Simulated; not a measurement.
**Energy of Ir along an even scaling of the cell**

System: Ir (Pm-3m, 1 atom in the cell).
Method: DFT, r2SCAN, plane waves (500 eV) with PAW, scalar-relativistic, spin-polarised.

The 6 runs differ only in the geometry, by an even scaling of the cell at fixed fractional positions.

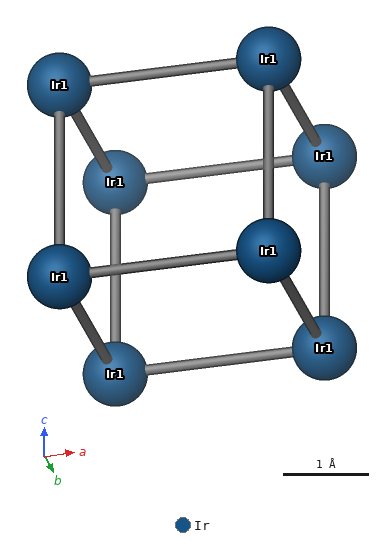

Figure 1. The structure of run 4 (ball-and-stick view of the cell of the calculation, seen at an oblique angle; atoms are numbered from 1 in the order of the input).

## Input of run 4
```yaml
crystal:
  lattice:
    - [2.5528321554, 0.0, 0.0]
    - [0.0, 2.5528321554, 0.0]
    - [0.0, 0.0, 2.5528321554]
  atoms:
    - { symbol: Ir, position: [0.0, 0.0, 0.0], spin: 1.0 }
hamiltonian:
  xc: r2scan
  pseudopotentials:
    kind: paw
    paw:
      Ir: "pseudopotentials/Ir.paw"
basis:
  ecutwfc: 500
  fft_grid_basis: typed
kpoints:
  mp_grid: { grid: [14, 14, 14], shift: [0, 0, 0] }
magnetization:
  spin_polarized: true
scf:
  occupations: { method: fermi_dirac, width: 0.05 }
  lower_state_search: "off"
output:
  stress: true
```

Command:
```bash
dft run input.yaml --threads 2 --pin off --max-ram 6144MiB --backend cpu --events-out ev --progress --plain --runs-dir out
```

Lattice vectors (Å) and fractional positions of run 4:
```
   2.552832    0.000000    0.000000
   0.000000    2.552832    0.000000
   0.000000    0.000000    2.552832
Ir  0.000000  0.000000  0.000000
```

Run 2 differs from it as follows:
```diff
-    - [2.5528321554, 0.0, 0.0]
-    - [0.0, 2.5528321554, 0.0]
-    - [0.0, 0.0, 2.5528321554]
+    - [2.4828560295, 0.0, 0.0]
+    - [0.0, 2.4828560295, 0.0]
+    - [0.0, 0.0, 2.4828560295]
```

## Results, with one run withheld

```tsv
run	volume per atom (Å³)	free energy per atom, from the lowest run given (meV)	pressure (GPa)
1	14.640	248.19	45.87
2	15.306	?	?
3	15.971	21.55	11.42
4	16.637	0.00	−0.57
5	17.968	80.56	−17.46
6	18.633	165.63	−23.25
```

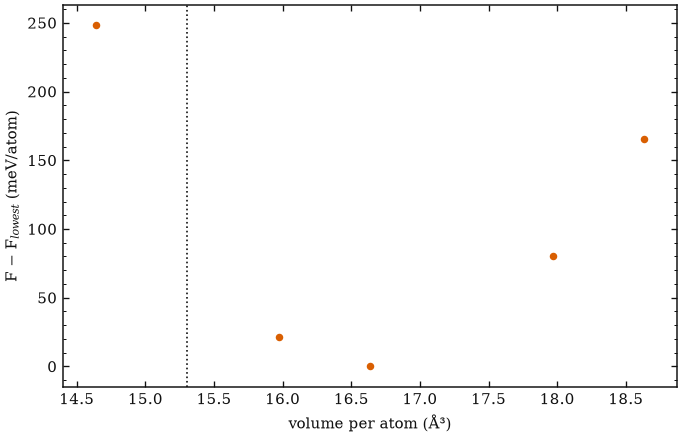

Figure 2. Free energy per atom of the runs given; the dotted line marks run 2.

Fit the runs given and predict run 2.

A cubic polynomial in V^(−2/3) (the Birch–Murnaghan form), fitted to the 5 runs given, misses them by at most 0.04 meV per atom. With x = V^(−2/3) − 0.15325 Å⁻², it reads F = 0.20015 − 1103.6 x + 1.3178e+06 x² + 3.9706e+06 x³ (meV per atom). At run 2 it gives 99.09 meV per atom, and the run itself gives 99.26. The slope of the fit gives a pressure −dF/dV of 26.58 GPa there, and the run prints 26.60 GPa. The fit has its minimum at 16.601 Å³ per atom, where V d²F/dV² gives 268 GPa: the bulk modulus at this level, since symmetry fixes the shape and the positions.

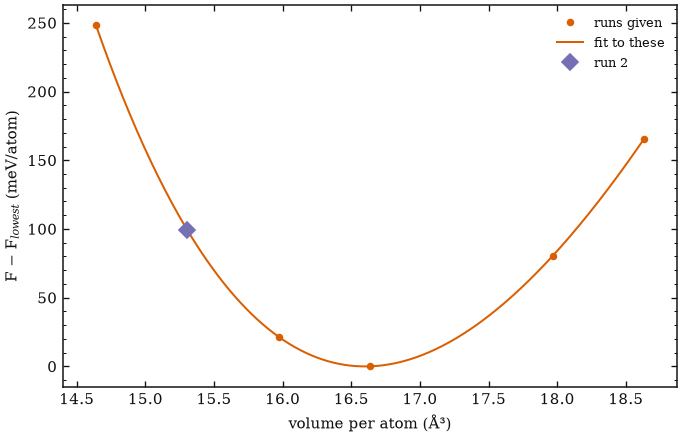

Figure 3. The fit and the withheld run.

## Output, shortened to warnings, some set-up lines, iterations and results (run 2)
```
WARN: the starting moments were not kept: the SCF closed with an absolute magnetisation of 1.5e-5 μB, where they sum to 1 μB in size (1 site). That is at most 0.1 of that sum. Measured as dr2_m measures the in/out step, that magnetisation stands 1.2e-10 eV from none, at or under the dr2_threshold of 1.0e-7 eV: it is no larger than a step whose dr2_m would equal this threshold. The system may hold …
Basis set: ecut = 500 eV, 389 PW (Γ), exchange–correlation on 80×80×80 points (64 copies of the dense FFT grid, shifted against one another)
Symmetry: 48 space group operations
k-points: 120 of 2744
Initial density: superposition of atomic densities (chi_scale 0.1, normalization cell)
[...]
SCF iter   1: F=-11947.564247 eV  HF=-11947.422061 eV  |F-HF|=1.42e-1  |Δ(HF+E_count)|=         —  Δρ=4.44e-2 (↑4.44e-2 ↓3.78e-2)  dr2=2.75e-2  dr2_τ=2.78e-2  dr2_m=2.22e-1  …
SCF iter   2: F=-11947.576549 eV  HF=-11947.507713 eV  |F-HF|=6.88e-2  |Δ(HF+E_count)|=   8.57e-2  Δρ=3.30e-2 (↑3.30e-2 ↓2.96e-2)  dr2=1.76e-2  dr2_τ=2.78e-3  dr2_m=1.28e-1  …
SCF iter   3: F=-11947.585288 eV  HF=-11947.547278 eV  |F-HF|=3.80e-2  |Δ(HF+E_count)|=   3.96e-2  Δρ=2.46e-2 (↑2.46e-2 ↓2.32e-2)  dr2=3.28e-3  dr2_τ=1.68e-3  dr2_m=7.85e-2  …
SCF iter   4: F=-11947.590752 eV  HF=-11947.567875 eV  |F-HF|=2.29e-2  |Δ(HF+E_count)|=   2.06e-2  Δρ=1.88e-2 (↑1.88e-2 ↓1.88e-2)  dr2=1.53e-4  dr2_τ=1.00e-3  dr2_m=4.94e-2  …
SCF iter   5: F=-11947.594536 eV  HF=-11947.579146 eV  |F-HF|=1.54e-2  |Δ(HF+E_count)|=   1.13e-2  Δρ=1.51e-2 (↑1.51e-2 ↓1.51e-2)  dr2=1.49e-5  dr2_τ=6.21e-4  dr2_m=3.19e-2  …
[... 9 lines ...]
SCF iter  15: F=-11947.606642 eV  HF=-11947.606634 eV  |F-HF|=8.28e-6  |Δ(HF+E_count)|=   5.41e-5  Δρ=6.82e-6 (↑5.86e-6 ↓6.82e-6)  dr2=3.59e-9  dr2_τ=7.09e-10  dr2_m=3.10e-9  …
SCF iter  16: F=-11947.606642 eV  HF=-11947.606640 eV  |F-HF|=1.66e-6  |Δ(HF+E_count)|=   6.70e-6  Δρ=3.45e-6 (↑3.45e-6 ↓3.29e-6)  dr2=1.00e-9  dr2_τ=1.67e-10  dr2_m=8.52e-10 …
SCF iter  17: F=-11947.606642 eV  HF=-11947.606642 eV  |F-HF|=4.00e-11  |Δ(HF+E_count)|=   1.69e-6  Δρ=9.48e-7 (↑9.48e-7 ↓8.25e-7)  dr2=7.86e-11  dr2_τ=6.39e-12  …
SCF iter  18: F=-11947.606642 eV  HF=-11947.606642 eV  |F-HF|=2.16e-8  |Δ(HF+E_count)|=   2.15e-8  Δρ=4.11e-7 (↑4.11e-7 ↓1.89e-7)  dr2=6.50e-12  dr2_τ=7.00e-13  …
SCF 1 converged in 18 iterations: F = -11947.606642 eV  dr2 = 6.50e-12
this state was not tested for a lower state beside it, because the mixer in use, unlike msr1, does not test its closes by its own steps (another_mixer; see scf.mixing.algorithm and scf.lower_state_search)
SCF converged after 18 iterations
Magnetization: -0.0000 μB (8.5000 up, 8.5000 down)
Absolute magnetization: 0.0000 μB (∫|ρ↑−ρ↓|, with the PAW one-centre terms)
Spin contamination: 0.0000 ħ² per cell (⟨S²⟩ above its minimum at these occupations)
Per-site moments (μB) at R_I (Å): [(-1.4148894248294874e-5, 1.02417811216875)]
Free energy (F): -11947.606642 eV
Harris-Foulkes:  -11947.606642 eV  (|F-HF|=2.16e-8)
Internal energy: -11947.598831 eV  (E = F + TS)
E sigma→0 (E₀):  -11947.602736 eV
Entropy (-TS):   -0.007811 eV (-7.811 meV/atom)
Fermi energy:    23.022293 eV
--- Per-component energies (eV) ---
  E_band       = -136.268363
  E_kinetic    = 626.412706
  E_local      = -1247.135591  (includes V_loc(G=0)·N_el)
  E_nonlocal   = 76.526472
  E_hartree    = 481.073851
  E_xc         = -255.612053
  E_vxc        = -333.765422  (∫ρ·V_xc dr)
  E_paw        = -9250.760129  (= ΣΔE_a)
  E_vpaw       = -241.232529  (= ΣTr[D̂ρ^β])
  E_aug_tail   = -0.000010  (compensation charges beyond the density's cutoff)
  E_vtau       = 20.778266  (kinetic-family band-sum trace: ∫τ·v_τ [+ j·A + Jᵃ·Aᵃ] dr)
  E_ewald      = -2377.787183
  E_core_change = -0.316894  (= ΣΔE_core)
  E_smearing   = -0.007811  (= −TS)
  E_closure    = 0.000000  (closes the sum)
  Σ components = -11947.606642   (vs F -11947.606642, Δ=0.00e0)
--- Stress (GPa, compression-positive) ---
       26.603225       0.000000       0.000000
        0.000000      26.603225       0.000000
        0.000000       0.000000      26.603225
  P = ⅓ Tr σ = 26.6032 GPa (266.032 kbar)
```

Warnings of the run: some starting moments were not kept; the state was not tested for a lower one. Spin–orbit coupling is left out, which matters for Ir.

Cost: 6 timed runs behind this (r2SCAN equation of state) took 13 to 17 s of wall time each (median 14 s), on 2 threads of Arm Neoverse N1. The hosts were shared, so the times are rough. The program was a development build.
